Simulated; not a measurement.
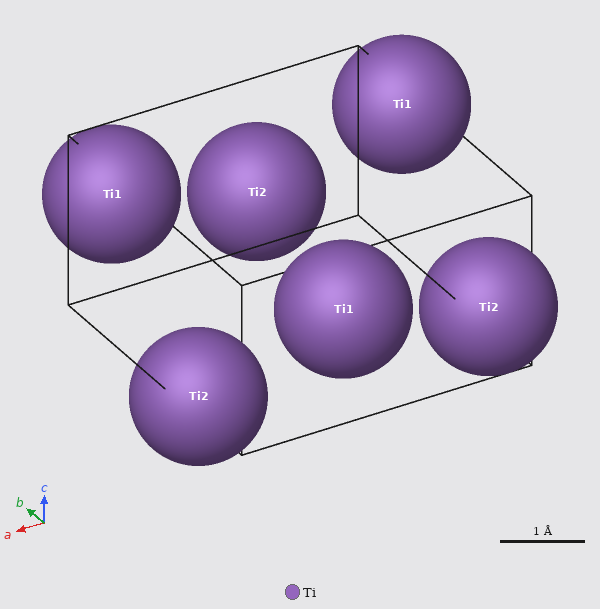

Figure 1. The structure (spheres-only view of the cell 2 times as large as that of the calculation, set on its symmetry axes, seen at an oblique angle; atoms are numbered from 1 in the order of the input).

**Run report: Ti, single-point calculation**

System: Ti (2 atoms in the cell).
Method: DFT, PBE, PAW with the program's default frozen-core files, scalar-relativistic, no spin polarisation.

It belongs to a series of runs on one base structure; here: volume scaled by 0.55, PAW files. Figures and captions count atoms from 1; the log counts them from 0 in places.

Output:
```
Engine: dft, aarch64-unknown-linux-gnu
Pseudopotentials: kind: paw
Pseudopotential: Ti, paw, valence charge 12, recommended cutoff 420 eV (normal), Ti.paw
Functional definition: PBE
  parameter kappa = 0.804
  parameter beta = 0.06672455060314922
  exchange = pbe_x(kappa = kappa, mu = beta*pi^2/3)
  correlation = pbe_c(beta = beta)
Crystal: 2 atoms, lattice volume = 19.229 Å³
Basis set: ecut = 420 eV, 367 PW (Γ), exchange–correlation on 48×48×48 points (8 copies of the dense FFT grid, shifted against one another)
Bands: 16, of which v1, the nominal top of the filled ones, is band 12 counted from 1 (11 counted from 0)
Symmetry: 16 space group operations
Space group: I41/amd (ITA 141), of the structure as read, at distance tolerance 2.7e-5 Å
k-points: 288 of 3375
Non-local potential: Ti, projectors of the file, l = 0: 3, l = 1: 2, l = 2: 3, l = 3: 1
PAW form: soft (Blöchl's): semilocal exchange-correlation on the pseudo side does not see the compensation charge
PAW one-centre angular grid: Ti, 590 points (default); XC on 64 Gauss nodes
Initial density: superposition of atomic densities (neutral atoms: chi_scale 0, normalization atom), corrected by the library's trained network
Initial wavefunctions: pseudopotential atomic-orbital guess
Functional: x = pbe(κ = 0.804, μ = 0.2195149727645171), c = pbe(β = 0.06672455060314922)
SCF iter   1: F=—  HF=-4993.691976 eV  |F-HF|=—  |Δ(HF+E_count)|=         —  Δρ=2.75e-2  dr2=5.15e-2  ethr=1.77e-3  ⟨swp⟩=3.9  Hψ=18834  notcnv=0
preconditioner: auto → none  [metal: Δε(μ)=0.012 eV  Ē_g=22.875 eV  σ=0.100 eV  W_gap=0.03  n_scr=4 (ndim 8)  ℏωp=37.9 eV  f_vac=0.000  D(μ)=2.17/eV (n_scr^D=36)  sad-step TF]
SCF iter   2: F=—  HF=-4993.679961 eV  |F-HF|=—  |Δ(HF+E_count)|=   1.20e-2  Δρ=1.42e-2  dr2=1.42e-2  ethr=2.15e-4  ⟨swp⟩=1.0  Hψ=6913  notcnv=0
SCF iter   3: F=—  HF=-4993.677500 eV  |F-HF|=—  |Δ(HF+E_count)|=   2.46e-3  Δρ=1.44e-3  dr2=1.36e-4  ethr=5.92e-5  ⟨swp⟩=2.2  Hψ=7984  notcnv=0
SCF iter   4: F=—  HF=-4993.677505 eV  |F-HF|=—  |Δ(HF+E_count)|=   5.42e-6  Δρ=2.88e-4  dr2=9.62e-6  ethr=5.66e-7  ⟨swp⟩=2.0  Hψ=7959  notcnv=0
SCF iter   5: F=—  HF=-4993.677502 eV  |F-HF|=—  |Δ(HF+E_count)|=   2.84e-6  Δρ=3.11e-5  dr2=4.19e-8  ethr=4.01e-8  ⟨swp⟩=2.0  Hψ=7543  notcnv=0
SCF iter   6: F=-4993.677502 eV  HF=-4993.677502 eV  |F-HF|=3.01e-10  |Δ(HF+E_count)|=   6.62e-8  Δρ=2.26e-6  dr2=4.54e-10  ethr=1.75e-10  ⟨swp⟩=5.1  Hψ=25884  notcnv=0
SCF 1 converged in 6 iterations: F = -4993.677502 eV  dr2 = 4.54e-10
  greatest PAW one-centre occupation: 0.999 electrons in one spin orbital (limit 2), on the Ti atom at site 1 (counted from 0), in its partial waves of l = 0
```

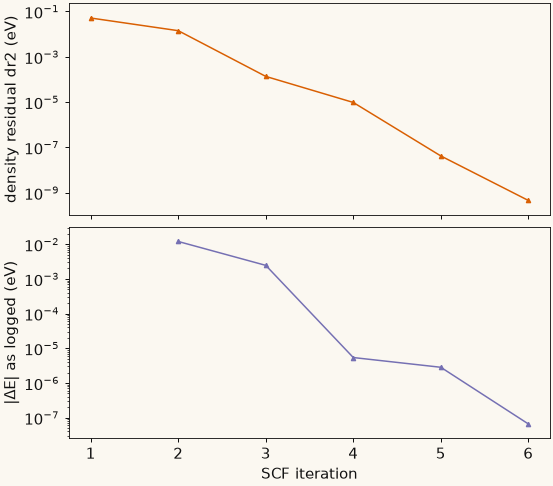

Figure 2. Convergence of the self-consistent field: density residual dr2 and size of the energy change against the SCF iteration. The residual falls at every step.

```
SCF converged after 6 iterations
Free energy (F): -4993.677502 eV
Harris-Foulkes:  -4993.677502 eV  (|F-HF|=3.01e-10)
Internal energy: -4993.606353 eV  (E = F + TS)
E sigma→0 (E₀):  -4993.641928 eV
Entropy (-TS):   -0.071149 eV (-35.575 meV/atom)
Fermi energy:    24.963903 eV
--- Per-component energies (eV) ---
  E_band       = -25.034293
  E_kinetic    = 589.173936
  E_local      = -1004.435273  (includes V_loc(G=0)·N_el)
  E_nonlocal   = 27.889920
  E_hartree    = 490.921545
  E_xc         = -205.816811
  E_vxc        = -258.806194  (∫ρ·V_xc dr)
  E_paw        = -2107.060753  (= ΣΔE_a)
  E_vpaw       = -360.699226  (= ΣTr[D̂ρ^β])
  E_aug_tail   = 0.000262  (compensation charges beyond the density's cutoff)
  E_ewald      = -2784.279178
  E_smearing   = -0.071149  (= −TS)
  E_closure    = -0.000000  (closes the sum)
  Σ components = -4993.677502   (vs F -4993.677502, Δ=0.00e0)
--- Forces (eV/Å), atoms counted from 1 ---
  atom   1  Ti     0.00000000     0.00000000     0.00000000
  atom   2  Ti     0.00000000     0.00000000     0.00000000
  max |Σ_I F_I| component: 3.33e-16 eV/Å
--- Stress (GPa, compression-positive) ---
      155.278763      -0.000000       0.000000
       -0.000000     155.278763      -0.000000
        0.000000       0.000000     154.781911
  P = ⅓ Tr σ = 155.1131 GPa (1551.131 kbar)
--- Band table (eV; the first three rows and the last of 288) ---
  k-point 0: bands = ["-31.8818", "-29.5039", "-8.9303", "-8.9303", "-5.8051", "-5.7421", "-5.2113", "-5.2113", "18.7399", "19.3549", "22.8045", "23.8417", "25.0571", "28.3584", "28.3584", "28.6119"]
  k-point 1: bands = ["-31.8576", "-29.5317", "-8.9029", "-8.9011", "-5.8536", "-5.7373", "-5.2693", "-5.2095", "18.8506", "19.4674", "22.8611", "23.7529", "24.9487", "28.4000", "28.4920", "28.6993"]
  k-point 2: bands = ["-31.7857", "-29.6136", "-8.8203", "-8.8143", "-5.9888", "-5.7230", "-5.4374", "-5.2115", "19.1750", "19.7890", "23.0333", "23.5290", "24.6907", "28.5105", "28.8445", "28.9485"]
  k-point 287: bands = ["-30.6618", "-30.6354", "-9.9553", "-9.9208", "-5.8419", "-5.8296", "-4.7067", "-4.6720", "22.4305", "22.5023", "25.3834", "25.4218", "27.1006", "27.7114", "28.5349", "28.9672"]
--- Löwdin populations: 2 sites ---
  site symbol       q [e]
     0     Ti     11.9492
     1     Ti     11.9492
  spilling = 0.004234 (of n_electrons = 24.000000)
```

File populations.tsv:
```
# site	symbol	l	j	q
# orbitals = lowdin
# n_electrons = 24.000000
# spilling = 0.004234
0	Ti	0_3S	-	1.764105
0	Ti	0_4S	-	0.659163
0	Ti	1_3P	-	5.900922
0	Ti	2_3D	-	3.625004
1	Ti	0_3S	-	1.764105
1	Ti	0_4S	-	0.659163
1	Ti	1_3P	-	5.900922
1	Ti	2_3D	-	3.625004
```

File v_z.tsv:
```
# z_ang	v_es[eV]	v_tot[eV]
# format = dft-planar-average/11
# xc	pbe
# density_cutoff_ev	1680
# datasets	Ti=:simpson_from_first_knot:soft
# lattice	-2.016132545	2.016132545	1.182678832
# lattice	2.016132545	-2.016132545	1.182678832
# lattice	2.016132545	2.016132545	-1.182678832
# sites	2
# site	22	0.000000000	-1.008066273	-0.295669708
# site	22	-0.000000000	1.008066273	0.295669708
0.000000	1.284849e1	-2.444003e-1
0.128617	1.274437e1	-4.717613e-1
0.257233	1.238989e1	-1.160543e0
0.385850	1.180704e1	-2.159993e0
0.514466	1.125503e1	-3.052209e0
0.643083	1.090804e1	-3.598479e0
0.771699	1.078761e1	-3.783506e0
0.900316	1.090804e1	-3.598479e0
1.028932	1.125503e1	-3.052209e0
1.157549	1.180704e1	-2.159993e0
1.286165	1.238989e1	-1.160543e0
1.414782	1.274437e1	-4.717613e-1
1.543398	1.284849e1	-2.444003e-1
1.672015	1.274437e1	-4.717613e-1
1.800631	1.238989e1	-1.160543e0
1.929248	1.180704e1	-2.159993e0
2.057864	1.125503e1	-3.052209e0
2.186481	1.090804e1	-3.598479e0
2.315097	1.078761e1	-3.783506e0
2.443714	1.090804e1	-3.598479e0
2.572330	1.125503e1	-3.052209e0
2.700947	1.180704e1	-2.159993e0
2.829563	1.238989e1	-1.160543e0
2.958180	1.274437e1	-4.717613e-1
```

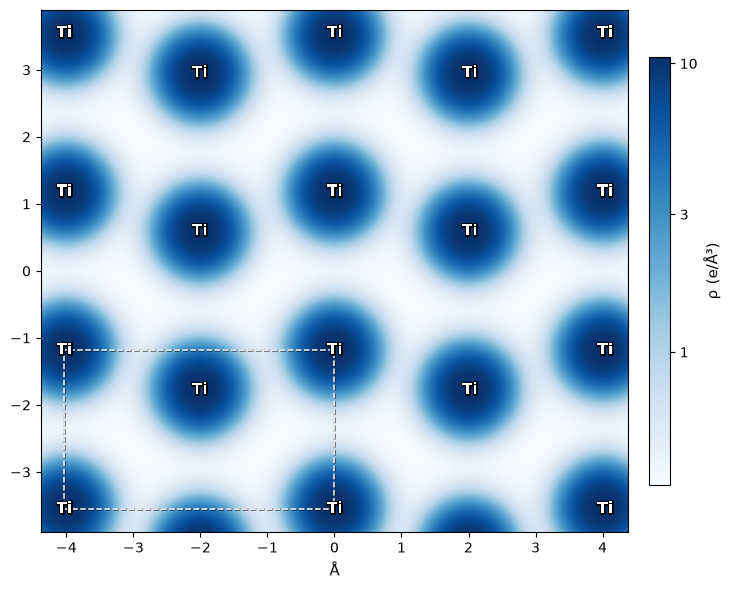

Figure 3. Valence charge density (pseudo) on the (010) plane of the conventional cell. The section cuts through Ti sites. Ti–Ti (2.10 Å): ρ is about 0.6 e/Å³ halfway. Away from the nuclei the density in this plane falls to 0.35 e/Å³ at its lowest. The plotted fields are those of the smooth pseudo-waves, so they aren't physical inside the PAW spheres.

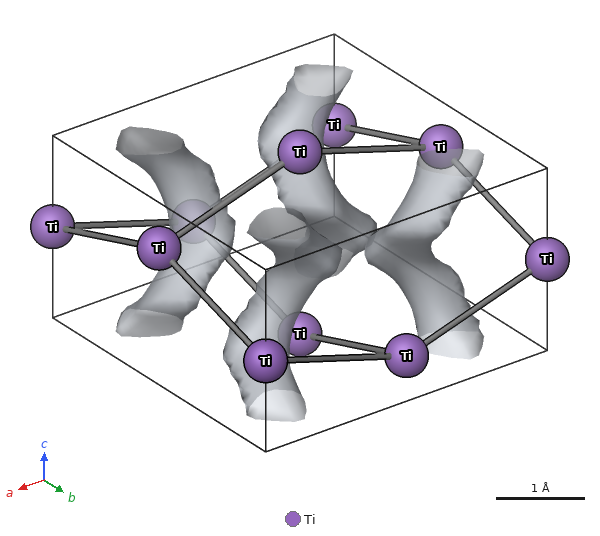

Figure 4. Isosurface of the ELF at 0.4 (grey), seen at an oblique angle. Only the valence region is drawn (cores and ρ < 0.01 e/Å³ removed). Sticks mark near contacts. The outline is the cell set on symmetry axes. Along the contacts the grid gives the following. Ti–Ti (2.10 Å): the ELF is about 0.10 at the midpoint; no localised pair between them.

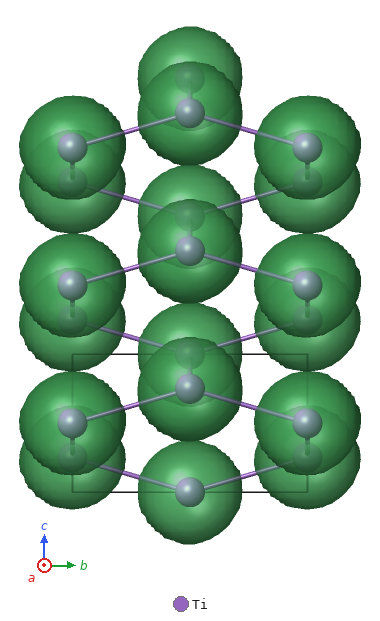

Figure 5. Isosurface of the valence electron density at 0.8 e/Å³ (green), seen along the a axis. Sticks mark near contacts. The outline is the cell set on symmetry axes. At this value the density breaks into separate islands; it holds about 75 % of the electrons treated as valence (semicore included). It is pinched off along the Ti–Ti (2.10 Å) contacts. On the grid the lowest density along these lines, outside the cores, is 0.6 e/Å³ (Ti–Ti, 2.10 Å).

The run was set up as follows.

Input file:
```yaml
crystal:
  lattice:
    - [-2.016132545, 2.016132545, 1.1826788316]
    - [2.016132545, -2.016132545, 1.1826788316]
    - [2.016132545, 2.016132545, -1.1826788316]
  atoms:
    - { symbol: Ti, position: [-0.375, -0.125, -0.25] }
    - { symbol: Ti, position: [0.375, 0.125, 0.25] }
kpoints:
  mp_grid: { grid: [15, 15, 15] }
scf:
  occupations: { method: fermi_dirac, width: 0.1 }
hamiltonian:
  xc: pbe
  pseudopotentials: { kind: paw }
output:
  forces: true
  stress: true
  eigenvalues: true
  populations: true
  write_density: true
  write_potential: true
  elf: true
  volumetric_format: npy
```

Command:
```bash
dft run input.yaml --threads 1 --pin off --max-ram 2048MiB --backend cpu --events-out ev --progress --plain --runs-dir out
```

Summary:

- outcome: converged
- space group (tolerance 0.01 Å): I4₁/amd (141)
- electrons treated: 24
- free energy: −4993.6775 eV
- Fermi energy: 24.964 eV
- pressure: 155.11 GPa
- largest force (length of the vector): under 0.001 eV/Å
- hardware: 1 thread of Arm Neoverse V2, 24 GiB of memory available, shared host
- wall time: 5.8 s
- peak memory: 0.36 GiB

Notes:

The cell is under a pressure of 155 GPa at this level, so it is not at its volume of zero pressure.
